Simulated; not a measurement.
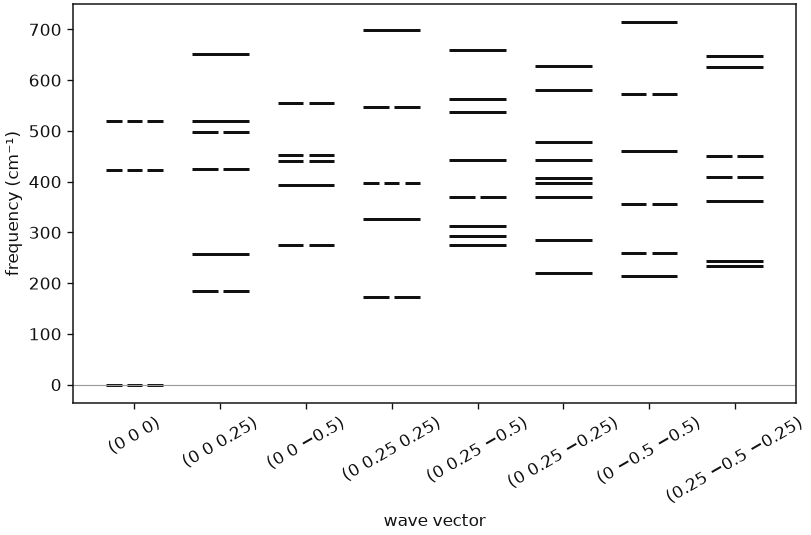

**Figure.** Phonon frequencies at several wave vectors (in fractions of the reciprocal vectors of the given cell) for Li₂O, space group Fm-3m (No. 225) (cell built by us, not taken from a database). Imaginary frequencies are drawn as negative.

No frequency is imaginary, so the structure is stable to these displacements at the wave vectors computed. The highest mode among the wave vectors computed lies at 714.3 cm⁻¹, at (0 −0.5 −0.5) (at the zone centre itself the field of polar modes is left out).

Method: harmonic phonon frequencies at the irreducible points of a q mesh with atoms at rest in the given cell, q in fractions of the reciprocal cell vectors, no long-range term at q = 0, imaginary frequencies are negative, the first points where there are many; plane waves with PAW datasets. Level: PBE, no spin polarisation.

wave cutoff 420 eV; k mesh 8×8×8; occupations fixed; pressure 0 GPa; phonon method linear response; q mesh 4×4×4.

Structure:
```xyz
3
Lattice="0.0000 2.3131 2.3131 2.3131 0.0000 2.3131 2.3131 2.3131 0.0000" Properties=species:S:1:pos:R:3 pbc="T T T"
Li    3.4697    3.4697    3.4697
Li    1.1566    1.1566    1.1566
O     2.3131    2.3131    2.3131
```

The PBE phonon run behind this took 84 s on one thread of Arm Neoverse V2, with a peak memory of 0.6 GiB. The command was `dft run input.yaml --threads 1 --pin off --max-ram 2048MiB --backend cpu --events-out ev --progress --plain --runs-dir out`. The host was shared, so the time is rough. The program was a development build.
